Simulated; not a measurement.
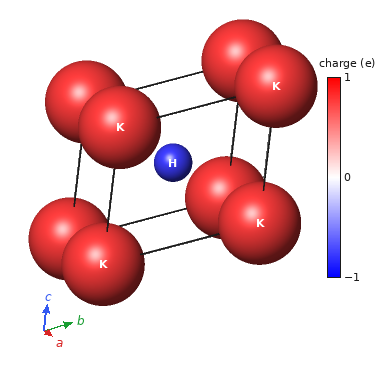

Drawn in the spheres-only manner and seen slightly off an axis. Atoms at the boundary of the simulation cell (the box) are drawn once for each face, edge or corner they touch. The atoms of this KH cell are coloured by their Bader charge.

Run with DFT, PAW plane waves, PBE and these settings: wavefunction cutoff 420 eV, k-points on an 8×8×8 grid, cold smearing of 0.21 eV, no spin polarisation.

Who donates electrons here and who accepts them?

Answer. Most positive: K; most negative: H. Charges: about K +0.8 e; H -0.8 e. The transfer is large, as in an ionic solid.

The structure is a generated cell, made by putting these elements into a known structure type (the compound may or may not exist in this form); no relaxation was done. An electronic-structure calculation with the program was run on it.

Timing: the run behind this (2 atoms in its input, 3 SCF iterations) needed 5.8 s on one thread (processor not recorded). The program was a development build.
